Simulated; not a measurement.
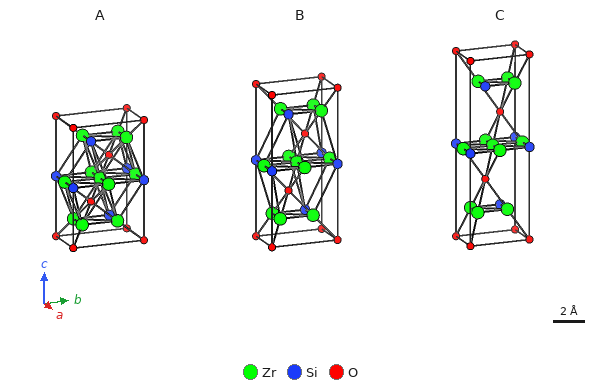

3 geometries from one relaxation of crystalline Zr$_{3}$SiO (a generated structure, set up in R-3m) (coarse preliminary run), in shuffled order. The picture is a ball-and-stick view of the conventional cell (3 times the calculation's cell), seen slightly off an axis. Lengths and directions refer to the drawn axes.

Level of theory: DFT PBE, scalar-relativistic, plane waves, PAW. Settings: plane-wave cutoff 420 eV; k-point mesh 6 × 6 × 6; occupations gaussian; smearing width 0.1 eV; no spin polarisation; cell and atoms relaxed; force threshold 0.04 eV/Å; at most 70 steps.

> Put them in the order of the run, from the start to the converged end.

C, B, A. They are steps 0, 4, 12, at +7.681 eV per cell of the calculation, +1.359 eV per cell of the calculation relative to the last. No atom moves by more than 0.005 Å relative to the cell. Cell: a = b 5.085 → 6.092 Å (+19.8 %), c 12.211 → 7.928 Å (−35.1 %). Volume −6.8 %. Near-neighbour distances that change, for instance: Si–Zr 4.327 → 3.174 Å, Zr–Zr 4.327 → 3.174 Å, Zr–Zr 2.542 → 3.046 Å, Si–Zr 2.542 → 3.046 Å. New near contacts form: Si–Zr (4.33 → 3.17 Å), Zr–Zr (4.33 → 3.17 Å). Among the angles between lasting bonds that change: Zr–O–Zr 60.9° → 87.6°, Zr–O–Zr 119.1° → 92.4°. The space group stays R-3m (No. 166). After 10 accepted moves (12 points after the start) the energy has fallen by 7.681 eV per cell of the calculation. All forces vanish by symmetry, so only the cell relaxes. Pressure: 26.66 GPa at the start and 0.15 GPa at the end. The SCF was repeated twice at an unchanged geometry on a basis and grid sized afresh for the cell, which shifted the energy by 0.134 eV per cell of the calculation at most. Cost: 72 s on 1 thread of Arm Neoverse V1, with other jobs on the host, peak memory 0.4 GiB.
